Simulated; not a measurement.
**Two runs on WS2**

System: WS2 (3 atoms in the cell).
Method of run A: Kohn-Sham DFT of a periodic cell, PBE, all-electron LAPW, scalar-relativistic, no spin polarisation.

The structure was built on a prototype by a generator; it need not be a known phase. Text and figures count atoms from 1; the logs count them from 0 in places.

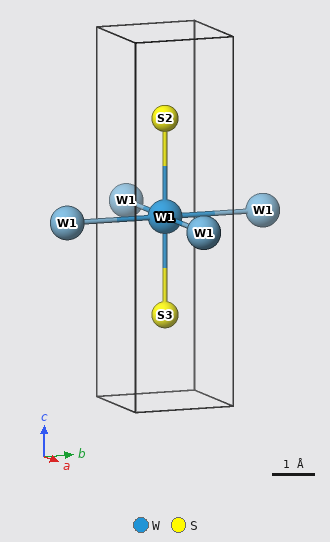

Fig. 1: The structure (ball-and-stick view of the cell of the calculation, seen slightly off an axis; neighbours outside the cell are drawn fainter; atoms are numbered from 1 in the order of the input).

### Input file, run A
```yaml
crystal:
  lattice:
    - [2.5388227055, 0.0, 0.0]
    - [0.0, 2.5388227055, 0.0]
    - [0.0, 0.0, 9.0456646575]
  atoms:
    - { symbol: W, position: [0.5, 0.5, 0.5] }
    - { symbol: S, position: [0.5, 0.5, 0.76566] }
    - { symbol: S, position: [0.5, 0.5, 0.23434] }
kpoints:
  mp_grid: { grid: [10, 10, 3] }
scf:
  occupations: { method: fermi_dirac, width: 0.05 }
hamiltonian:
  xc: pbe
  pseudopotentials: { kind: all_electron, lapw: { basis_error: 0.001 } }
output:
  forces: true
  stress: true
  eigenvalues: true
```

Command:
```bash
dft run input.yaml --threads 2 --pin off --max-ram 6144MiB --backend cpu --events-out ev --progress --plain --runs-dir out
```

Hardware: 2 threads of Intel Xeon @ 2.90GHz (Ice Lake), 128 GiB of memory available, shared host.

### Output, shortened to warnings, some set-up lines, iterations and results (run A)
```
Basis set: ecut = 350.4148303882315 eV, 863 PW (Γ), exchange–correlation at level 2
Symmetry: 16 space group operations
k-points: 42 of 300
Initial density: superposition of atomic densities (chi_scale 0.1, normalization cell, long waves kept (reshape's long-wave potential 0.88 eV rms))
[...]
SCF iter   1: F=—  HF=-460926.684398 eV  |F-HF|=—  |Δ(HF+E_count)|=         —  Δρ=4.04e-2  dr2=6.30e0  ethr=8.74e-3  ⟨swp⟩=2.0  Hψ=12107  notcnv=0
SCF iter   2: F=—  HF=-460926.322586 eV  |F-HF|=—  |Δ(HF+E_count)|=   3.62e-1  Δρ=3.38e-2  dr2=4.92e0  ethr=8.74e-3  ⟨swp⟩=3.0  Hψ=5496  notcnv=0
SCF iter   3: F=—  HF=-460925.894919 eV  |F-HF|=—  |Δ(HF+E_count)|=   4.28e-1  Δρ=8.28e-3  dr2=1.18e-1  ethr=1.63e-4  ⟨swp⟩=2.0  Hψ=8972  notcnv=0
SCF iter   4: F=—  HF=-460925.872525 eV  |F-HF|=—  |Δ(HF+E_count)|=         —  Δρ=2.85e-3  dr2=4.07e-3  ethr=1.63e-4  ⟨swp⟩=2.0  Hψ=5542  notcnv=0
SCF iter   5: F=—  HF=-460925.873903 eV  |F-HF|=—  |Δ(HF+E_count)|=   1.38e-3  Δρ=1.63e-3  dr2=6.79e-3  ethr=5.66e-6  ⟨swp⟩=3.0  Hψ=5573  notcnv=0
SCF iter   6: F=—  HF=-460925.872736 eV  |F-HF|=—  |Δ(HF+E_count)|=   1.17e-3  Δρ=8.01e-4  dr2=1.65e-3  ethr=5.66e-6  ⟨swp⟩=2.0  Hψ=5429  notcnv=0
SCF iter   7: F=—  HF=-460925.872575 eV  |F-HF|=—  |Δ(HF+E_count)|=   1.62e-4  Δρ=1.94e-4  dr2=1.69e-5  ethr=2.29e-6  ⟨swp⟩=2.0  Hψ=5429  notcnv=0
SCF iter   8: F=—  HF=-460925.872581 eV  |F-HF|=—  |Δ(HF+E_count)|=   6.18e-6  Δρ=9.07e-5  dr2=1.38e-5  ethr=2.34e-8  ⟨swp⟩=3.0  Hψ=5624  notcnv=0
SCF iter   9: F=—  HF=-460925.872579 eV  |F-HF|=—  |Δ(HF+E_count)|=   1.66e-6  Δρ=3.84e-5  dr2=2.64e-6  ethr=1.92e-8  ⟨swp⟩=2.0  Hψ=5429  notcnv=0
SCF iter  10: F=-460925.872579 eV  HF=-460925.872579 eV  |F-HF|=8.75e-8  |Δ(HF+E_count)|=   3.66e-7  Δρ=7.49e-6  dr2=9.58e-8  ethr=3.67e-9  ⟨swp⟩=2.0  Hψ=5429  notcnv=0
SCF 1 converged in 10 iterations: F = -460925.872579 eV  dr2 = 9.58e-8
SCF converged after 10 iterations
Free energy (F): -460925.872579 eV
Harris-Foulkes:  -460925.872579 eV  (|F-HF|=8.75e-8)
Internal energy: -460925.848948 eV  (E = F + TS)
E sigma→0 (E₀):  -460925.860764 eV
Entropy (-TS):   -0.023630 eV (-7.877 meV/atom)
Fermi energy:    12.558032 eV
--- Per-component energies (eV) ---
  E_band       = -7433.505497
  E_kinetic    = 513710.489077
  E_xc         = -10229.056878
  E_electrostatic = -964407.281148  (all electrons and nuclei)
  E_smearing   = -0.023630  (= −TS)
  E_closure    = 0.000000  (closes the sum)
  E_atoms      = -460907.953505  (free atoms, spherical and without spin; not in F)
  Σ components = -460925.872579   (vs F -460925.872579, Δ=0.00e0)
  Basis errors (estimates in eV, not in F): energy 1.9e-4 per atom: plane waves 1.4e-4 (8.1e-5 summed), levels above the bands 1.8e-75, relativity 6.6e-8, radial functions 4.6e-5, core shells 2.8e-7; eigenvalues (radial functions only) 1.9e-6; not estimated: angular momenta, meshes, grids; target …
--- Forces (eV/Å), atoms counted from 1 ---
  atom   1  W      0.00000000     0.00000000     0.00000000
  atom   2  S      0.00000000     0.00000000     0.68191800
  atom   3  S      0.00000000     0.00000000    -0.68191800
  max |Σ_I F_I| component: 4.93e-31 eV/Å
--- Stress (GPa, compression-positive) ---
        8.550526       0.000000       0.000000
        0.000000       8.550526       0.000000
        0.000000       0.000000       8.998842
  P = ⅓ Tr σ = 8.7000 GPa (87.000 kbar)
```

For run B the input was changed thus:
```diff
-    - [2.5388227055, 0.0, 0.0]
-    - [0.0, 2.5388227055, 0.0]
-    - [0.0, 0.0, 9.0456646575]
+    - [2.6258356217, 0.0, 0.0]
+    - [0.0, 2.6258356217, 0.0]
+    - [0.0, 0.0, 9.355686172]
```

Predict how the results change.

With the same functional and potentials, run B lies 27.6 meV per atom lower. The pressure goes from 8.70 to −3.44 GPa. The largest force goes from 0.682 to 0.300 eV/Å. The volume per atom goes from 19.43 to 21.50 Å³. The SCF takes 9 iterations against 10. The plane waves at Γ go from 863 to 847.

### Output, shortened to warnings, some set-up lines, iterations and results (run B)
```
Basis set: ecut = 320.5298876771658 eV, 847 PW (Γ), exchange–correlation at level 2
Symmetry: 16 space group operations
k-points: 42 of 300
Initial density: superposition of atomic densities (chi_scale 0.1, normalization cell, long waves kept (reshape's long-wave potential 0.92 eV rms))
[...]
SCF iter   1: F=—  HF=-460926.457074 eV  |F-HF|=—  |Δ(HF+E_count)|=         —  Δρ=3.23e-2  dr2=3.65e0  ethr=5.06e-3  ⟨swp⟩=2.0  Hψ=11815  notcnv=0
SCF iter   2: F=—  HF=-460926.062330 eV  |F-HF|=—  |Δ(HF+E_count)|=   3.95e-1  Δρ=1.58e-2  dr2=6.96e-1  ethr=5.06e-3  ⟨swp⟩=2.9  Hψ=5700  notcnv=0
SCF iter   3: F=—  HF=-460925.975147 eV  |F-HF|=—  |Δ(HF+E_count)|=   8.72e-2  Δρ=4.12e-3  dr2=1.30e-2  ethr=1.79e-5  ⟨swp⟩=2.0  Hψ=9534  notcnv=0
SCF iter   4: F=—  HF=-460925.954733 eV  |F-HF|=—  |Δ(HF+E_count)|=         —  Δρ=1.97e-3  dr2=2.22e-3  ethr=1.79e-5  ⟨swp⟩=2.2  Hψ=5437  notcnv=0
SCF iter   5: F=—  HF=-460925.955483 eV  |F-HF|=—  |Δ(HF+E_count)|=   7.50e-4  Δρ=6.53e-4  dr2=2.64e-4  ethr=3.08e-6  ⟨swp⟩=3.0  Hψ=5507  notcnv=0
SCF iter   6: F=—  HF=-460925.955380 eV  |F-HF|=—  |Δ(HF+E_count)|=   1.02e-4  Δρ=3.00e-4  dr2=1.27e-4  ethr=3.66e-7  ⟨swp⟩=2.0  Hψ=5432  notcnv=0
SCF iter   7: F=—  HF=-460925.955377 eV  |F-HF|=—  |Δ(HF+E_count)|=   3.58e-6  Δρ=5.25e-5  dr2=1.40e-6  ethr=1.77e-7  ⟨swp⟩=2.3  Hψ=5445  notcnv=0
SCF iter   8: F=—  HF=-460925.955377 eV  |F-HF|=—  |Δ(HF+E_count)|=   5.41e-7  Δρ=2.64e-5  dr2=1.04e-6  ethr=1.95e-9  ⟨swp⟩=3.0  Hψ=5738  notcnv=0
SCF iter   9: F=-460925.955377 eV  HF=-460925.955377 eV  |F-HF|=4.30e-8  |Δ(HF+E_count)|=   2.09e-7  Δρ=6.24e-6  dr2=5.40e-8  ethr=1.44e-9  ⟨swp⟩=2.0  Hψ=5433  notcnv=0
SCF 1 converged in 9 iterations: F = -460925.955377 eV  dr2 = 5.40e-8
SCF converged after 9 iterations
Free energy (F): -460925.955377 eV
Harris-Foulkes:  -460925.955377 eV  (|F-HF|=4.30e-8)
Internal energy: -460925.937861 eV  (E = F + TS)
E sigma→0 (E₀):  -460925.946619 eV
Entropy (-TS):   -0.017517 eV (-5.839 meV/atom)
Fermi energy:    10.767107 eV
--- Per-component energies (eV) ---
  E_band       = -7561.286180
  E_kinetic    = 513697.028333
  E_xc         = -10225.590210
  E_electrostatic = -964397.375984  (all electrons and nuclei)
  E_smearing   = -0.017517  (= −TS)
  E_closure    = 0.000000  (closes the sum)
  E_atoms      = -460907.953505  (free atoms, spherical and without spin; not in F)
  Σ components = -460925.955377   (vs F -460925.955377, Δ=0.00e0)
  Basis errors (estimates in eV, not in F): energy 1.9e-4 per atom: plane waves 1.4e-4 (8.1e-5 summed), levels above the bands 1.6e-75, relativity 1.1e-7, radial functions 4.4e-5, core shells 9.7e-8; eigenvalues (radial functions only) 2.4e-6; not estimated: angular momenta, meshes, grids; target …
--- Forces (eV/Å), atoms counted from 1 ---
  atom   1  W      0.00000000     0.00000000     0.00000000
  atom   2  S      0.00000000     0.00000000    -0.30005418
  atom   3  S      0.00000000     0.00000000     0.30005418
  max |Σ_I F_I| component: 1.58e-30 eV/Å
--- Stress (GPa, compression-positive) ---
       -3.289852       0.000000       0.000000
        0.000000      -3.289852       0.000000
        0.000000       0.000000      -3.737410
  P = ⅓ Tr σ = -3.4390 GPa (-34.390 kbar)
```

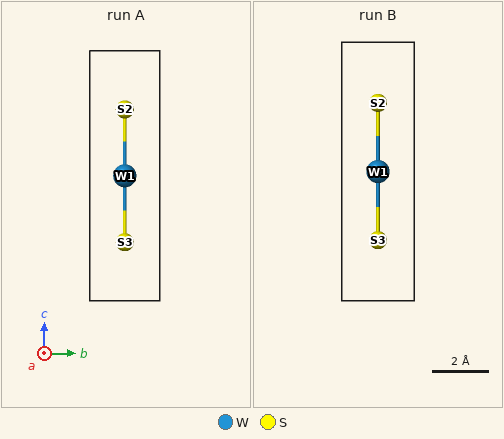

Fig. 2: The two input geometries at one scale (ball-and-stick view of the cell of the calculation, along the a axis). No atom moves by more than 0.005 Å relative to the cell. Cell: a = b 2.539 → 2.626 Å (+3.4 %), c 9.046 → 9.356 Å (+3.4 %). Volume +10.6 %. Among the contacts that change: W1–W1 2.539 → 2.626 Å, W1–S2 2.403 → 2.485 Å.

### The two runs side by side

| quantity | run A | run B |
| --- | --- | --- |
| outcome | converged | converged |
| free energy per atom (eV) | −153641.9575 | −153641.9851 |
| energy per atom, smearing taken to zero (eV) | −153641.9536 | −153641.9822 |
| gap on the mesh (eV) | 0.00 | 0.00 |
| pressure (GPa) | 8.70 | −3.44 |
| volume per atom (Å³) | 19.43 | 21.50 |
| largest force (eV/Å) | 0.682 | 0.300 |
| SCF iterations | 10 | 9 |
| irreducible k-points | 42 | 42 |
| plane waves at Γ | 863 | 847 |
| wall time (shared host) | 14 s | 13 s |

For both runs: Spin–orbit coupling is left out, which matters for W. For run A: The cell is under a pressure of 8.7 GPa at this level, so it is not at its volume of zero pressure.
